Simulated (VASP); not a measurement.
This input was run:

POSCAR:
```
CaF2
1.0
    3.5855300000      0.0000000000      0.0000000000
   -1.7927700000      3.1051600000      0.0000000000
    0.0000000000      0.0000000000      4.3060900000
Ca F
1 2
Direct
    0.0000000000      0.0000000000      0.0000000000
    0.3333300000      0.6666700000      0.7766100000
    0.6666700000      0.3333300000      0.2233900000
```

INCAR.step1:
```
  PREC = Accurate
  ENCUT = 900
  EDIFF = 1E-7
  ISMEAR = -1
  SIGMA = 0.05
  LREAL = False
  LASPH = True
  NELM = 100
  ALGO = Normal
  ISIF = 2
  LWAVE = False
  LCHARG = True
  GGA = PE
```

KPOINTS.step1:
```
regular mesh
0
Gamma
  9 9 6
```

INCAR.step2:
```
  PREC = Accurate
  ENCUT = 900
  EDIFF = 1E-7
  ISMEAR = 0
  SIGMA = 0.05
  LREAL = False
  LASPH = True
  NELM = 100
  ALGO = Normal
  ISIF = 2
  LWAVE = False
  LCHARG = False
  GGA = PE
  ICHARG = 11
```

KPOINTS.step2:
```
path GMKGALHA,LM,KH
20
line-mode
reciprocal
 0.0000000000  0.0000000000  0.0000000000  G
 0.5000000000  0.0000000000  0.0000000000  M

 0.5000000000  0.0000000000  0.0000000000  M
 0.3333333333  0.3333333333  0.0000000000  K

 0.3333333333  0.3333333333  0.0000000000  K
 0.0000000000  0.0000000000  0.0000000000  G

 0.0000000000  0.0000000000  0.0000000000  G
 0.0000000000  0.0000000000  0.5000000000  A

 0.0000000000  0.0000000000  0.5000000000  A
 0.5000000000  0.0000000000  0.5000000000  L

 0.5000000000  0.0000000000  0.5000000000  L
 0.3333333333  0.3333333333  0.5000000000  H

 0.3333333333  0.3333333333  0.5000000000  H
 0.0000000000  0.0000000000  0.5000000000  A

 0.5000000000  0.0000000000  0.5000000000  L
 0.5000000000  0.0000000000  0.0000000000  M

 0.3333333333  0.3333333333  0.0000000000  K
 0.3333333333  0.3333333333  0.5000000000  H
```

System: CdI2-type CaF2, space group P-3m1 (No. 164), 3 atoms in the cell.

Method: PBE, VASP PAW PBE potentials, release 64 (Ca_sv_GW, F_GW), no spin polarisation, no spin-orbit coupling, 9×9×6 k mesh, 900 eV cutoff (VASP).

Predict the main features of the band structure. The path is Γ–M–K–Γ–A–L–H–A|L–M|K–H.

The bands leave a gap. The gap along this path is 6.59 eV and direct: both edges lie at Γ. The top valence level at Γ is a single band, not degenerate (spin aside). The direct gaps are 8.59 eV at M, 6.59 eV at Γ and 8.68 eV at L.

LDA, GGA and most meta-GGA functionals understate gaps. The usual form of CaF2 is fluorite.

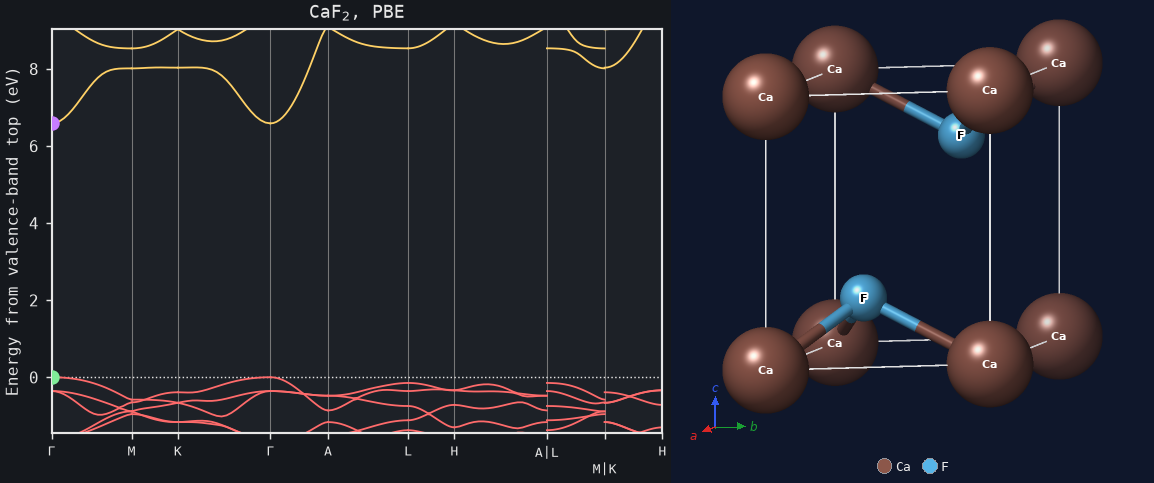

Band structure, beside the structure. Energies are counted from the top of the valence band.

Timing: the PBE band structure behind this (3 atoms in its input) took 13 min (wall time) on one MPI rank of AMD EPYC 7571. The command was `mpirun -np 1 vasp_std > vasp.out`. The host was shared with other jobs.
